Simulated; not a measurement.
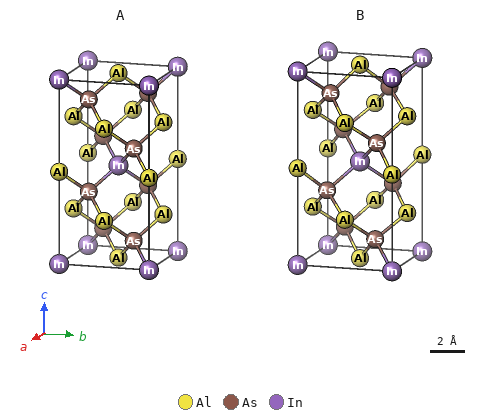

Two geometries of a crystal of Al₃InAs₄ (a generated structure, set up in I-42m), drawn at one scale. One is the start of a relaxation, the other its converged end. A ball-and-stick model of the conventional cell (2 times the calculation's cell), seen from a free direction. Lengths and directions refer to the drawn axes.

Method: DFT, PBE, plane waves, PAW. (plane-wave cutoff 420 eV; k-point mesh 6 × 6 × 6; occupations fermi dirac; smearing width 0.02 eV; no spin polarisation; cell and atoms relaxed; force threshold 0.005 eV/Å)

**Which one is relaxed?**

Structure B is the relaxed one. Over 3 accepted moves (4 points after the start) the energy falls by 180 meV per atom. Largest force component: 1.2 eV/Å at the start, 0.003 eV/Å at the end. Pressure: 13.87 GPa at the start and 0.04 GPa at the end. The SCF was repeated once at an unchanged geometry on a basis and grid sized afresh for the cell, which shifted the energy by 1.2 meV per atom at most. The largest moves relative to the cell, 0.13 Å, are those of As atoms. Al and In stay in place. Cell: a = b 5.554 → 5.835 Å (+5.1 %), c 11.108 → 11.656 Å (+4.9 %). Volume +15.8 %. Among the contacts that change: As–In 2.405 → 2.654 Å, Al–As 2.405 → 2.492 Å. Among the angles between lasting bonds that change: As–Al–As 109.5° → 104.1°, Al–As–In 109.5° → 106.5°, Al–As–Al 109.5° → 112.3°. The space group stays I-42m (No. 121). Cost: 21 s on 4 threads of Arm Neoverse V2 (shared host), peak memory 0.67 GiB.
